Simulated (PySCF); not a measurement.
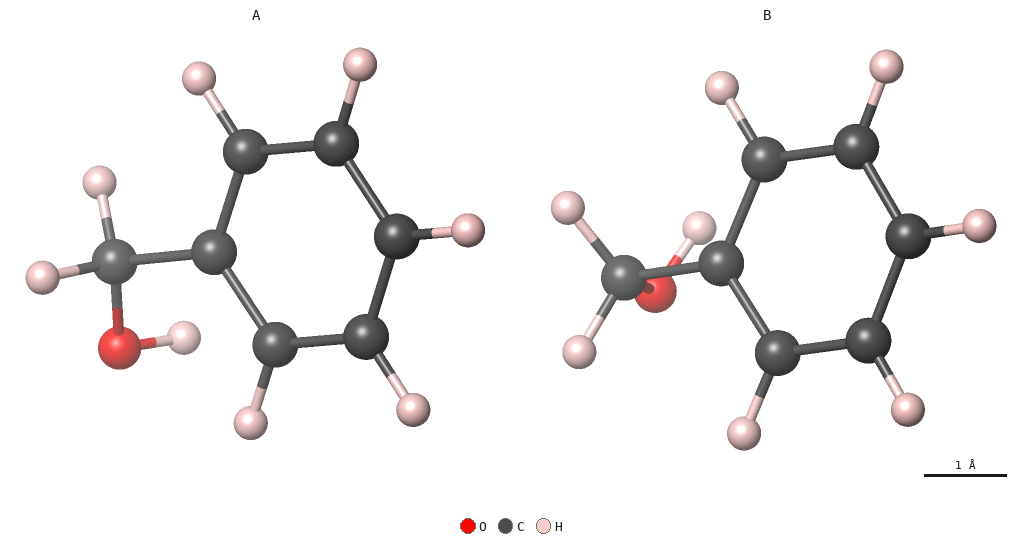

Two geometries of C$_{7}$H$_{8}$O, drawn at one scale. One is the start of a relaxation, the other its converged end. A ball-and-stick model, seen from a free direction.

The calculation used PBE0-D3(BJ)/def2-SVP geometry optimisation, gas phase in PySCF. 

Question: Which geometry has the lower energy?

Answer: Structure A is the relaxed one. The start comes from GFN2-xTB. Its atoms were then displaced at random by about 0.01 Å. The energy falls by 0.250 eV in 21 geometry steps. The atom that moves furthest after the best rigid fit is an H atom (1.35 Å). By element the largest moves are H 1.35 Å, O 0.84 Å, C 0.34 Å. Some distances before and after: C–C 1.348 → 1.393 Å, C–H 1.051 → 1.093 Å, C–C 1.371 → 1.395 Å, C–C 1.419 → 1.398 Å. Bond angles that change, for instance: O–C–C 110.9° → 113.8°, C–C–C 116.1° → 118.9°, C–C–H 116.2° → 118.7°. Among other motions, torsion angles change about C–C by about 60°.

The PBE0-D3(BJ)/def2-SVP geometry optimisation behind this (16 atoms in its input) needed 2.2 min on one thread of Intel Xeon 6975P-C, with a peak memory of 0.61 GiB. The host was shared with other jobs.
